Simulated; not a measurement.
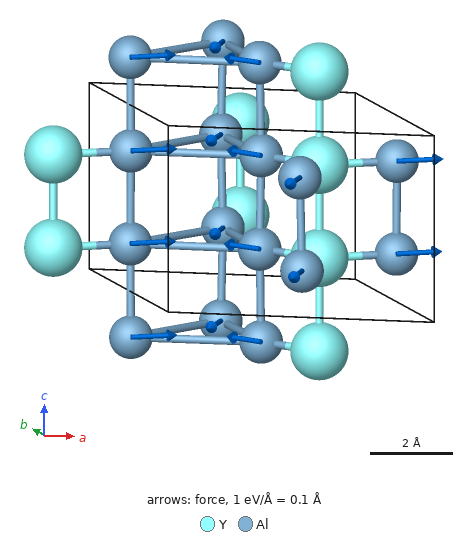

Starting geometry of solid YAl$_{3}$ (built on the random type) (coarse preliminary run) with the computed forces as blue arrows. The picture is a ball-and-stick view of the cell of the calculation, seen slightly off an axis.

Case: random cell with space group P-6c2 (No. 188).

Level of theory: DFT PBE, scalar-relativistic, plane waves, PAW. (plane-wave cutoff 420 eV; k-point mesh 3 × 3 × 4; occupations gaussian; smearing width 0.1 eV; no spin polarisation; cell and atoms relaxed; force threshold 0.04 eV/Å; at most 70 steps)

**What follows when this structure is relaxed?**

It isn't relaxed: the largest force vector, on Al atoms, is 11.91 eV/Å. The final displacements follow the starting forces only in part (cosine between the two patterns 0.51). Over 15 accepted moves (18 points after the start) the energy falls by 30.606 eV per cell of the calculation. Largest force component: 12 eV/Å at the start, 0.00081 eV/Å at the end. Pressure: 50.27 GPa at the start and 0.01 GPa at the end. The line search rejected the trial step at point 14 of the run, counted from 0. At 2 points the geometry stayed and the basis and grid were re-selected for the new cell (energy shift of 34.0 meV per cell of the calculation at most each time). The largest moves relative to the cell, 1.67 Å, are those of Al atoms. Y stays in place. The drawn cell changes as follows: a = b 6.700 → 5.938 Å (−11.4 %), c 4.633 → 5.826 Å (+25.7 %); the volume changes by −1.2 %. Among the contacts that change: Al–Al 5.756 → 2.969 Å, Al–Y 5.064 → 2.969 Å, Al–Al 2.317 → 4.160 Å, Al–Y 3.048 → 4.159 Å. New near contacts form: Al–Al (3.98 → 2.91 Å), Al–Y (5.06 → 2.97 Å). Near contacts open: Al–Al (2.32 → 4.16 Å). The space group (tolerance 0.01 Å) goes from P-6c2 (No. 188) to P6/mmm (No. 191). Cost: 100 s on 1 thread of Arm Neoverse V1, with other jobs on the host, peak memory 0.37 GiB.
